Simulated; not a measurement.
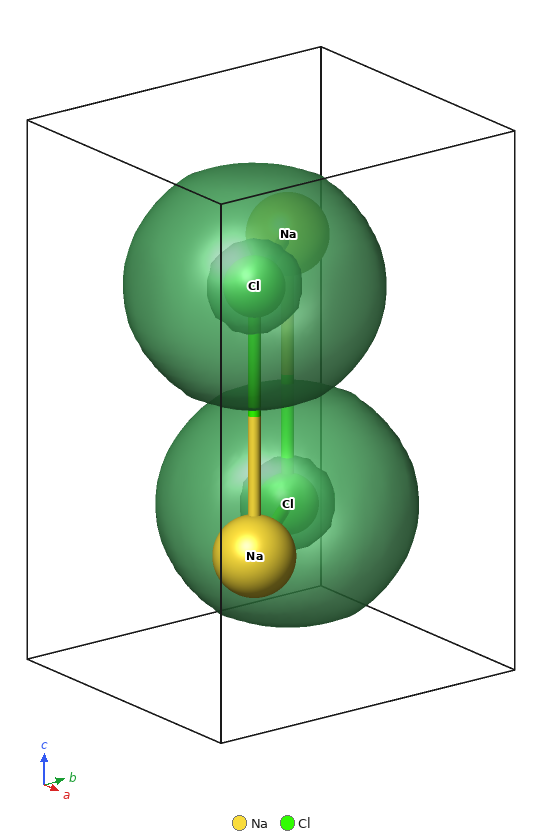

Figure. NaCl. Isosurface of the electron localisation function at 0.75 (green), seen slightly off an axis. Core shells and regions of very low density are left out. Sticks mark near contacts.

Space group P6₃/mmc; started from the wurtzite prototype, which need not be the ambient phase; changed on purpose from its base cell (uniaxial z strain -5.3%); computed pressure about 2 GPa in this cell.

Method: DFT, HSE06, plane waves, PAW.

```
Na Cl
1.0
     4.72108    0.00000    0.00000
    -2.36054    4.08857    0.00000
     0.00000    0.00000    5.27375
Na Cl
2 2
Direct
  0.33333 0.66667 0.75000
  0.66667 0.33333 0.25000
  0.33333 0.66667 0.25000
  0.66667 0.33333 0.75000
```

Q: Where are the electrons localised?

A: The ELF exceeds this value in two regions wrapped around Cl (the valence shell of each), counted in one cell of 4 atoms. Regions shared between cells count once.

Values along the shortest contacts:
Na–Cl (2.64 Å): the ELF peaks at about 0.90 in the valence shell of Cl, 0.8 Å from its nucleus, and falls to about 0 next to Na; an ionic contact with no shared pair. Na–Cl (2.73 Å): the ELF peaks at about 0.90 in the valence shell of Cl, 0.8 Å from its nucleus, and falls to about 0 next to Na (a largely ionic contact).

Q: Metal or insulator at this level of theory?

A: It is gapped, with a Kohn–Sham gap of 6.3 eV on the k-point mesh, an upper bound to the gap of this method.

Cost: the HSE06 single point behind this (4 atoms in its input) needed 19 s on 4 threads of AMD EPYC 9R45 (Zen 5), with a peak memory of 2 GiB. Launch command: `dft run input.yaml --threads 4 --pin off --max-ram 3686MiB --backend cpu --events-out ev --progress --plain --runs-dir out`. The host was shared, and the program was a development build.
